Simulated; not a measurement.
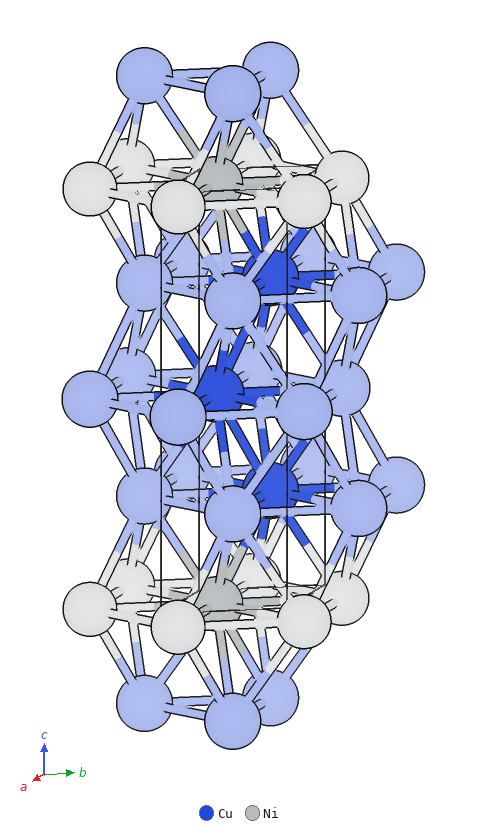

A ball-and-stick rendering, viewed slightly off an axis. One conventional unit cell is outlined, and atoms on its boundary appear in each equivalent place. Outside the box, the atoms bonded to those within are drawn, in fainter colours. Cell: a = 2.53 Å, b = 2.53 Å, c = 8.38 Å, α = 90.00°, β = 90.00°, γ = 120.00°.

Provenance: a structure type filled with these elements by a generator (whether the compound takes this form wasn't checked). Earlier steps of the study may have refined or changed the cell and positions. It was run through an electronic-structure code as a DFT input.

What is this?

The stoichiometry is Cu$_{3}$Ni. The atoms follow space group P-6m2 (No. 187); the Bravais lattice is primitive hexagonal. In the cell are 3 Cu, 1 Ni, which makes 1 formula unit. The neighbours of Ni are six Cu and six Ni in an anticuboctahedral arrangement (about 2.5 Å to Cu, 2.5 Å to Ni). Cu takes two kinds of site: 2h with nine Cu and three Ni in an anticuboctahedral arrangement (about 2.5 Å to Cu, 2.5 Å to Ni); 1f with twelve Cu in an anticuboctahedral arrangement at about 2.5 Å. The bonds build a three-dimensional framework.

The calculation: unnamed code, DFT PBE, scalar-relativistic, plane waves, PAW, with a 420 eV plane-wave basis, a 24×24×6 grid in reciprocal space, Gaussian smearing of 0.1 eV, no spin polarisation (a spin-restricted run, not always the ground state).

Predict the gap.

A metal: bands cross the Fermi level.

Predict the Bader charges.

Cu +0.02 e; Ni -0.05 e.

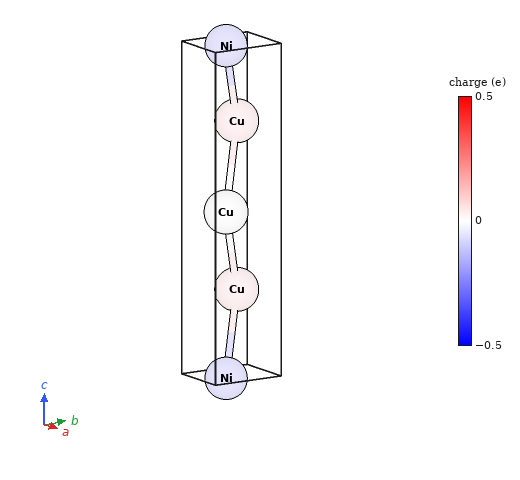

The atoms coloured by those charges. The run's cell of 4 atoms is drawn.

Can this geometry be taken as optimised?

Yes. All forces vanish to within 0.01 eV/Å. The pressure is 0.0 GPa, close to zero.
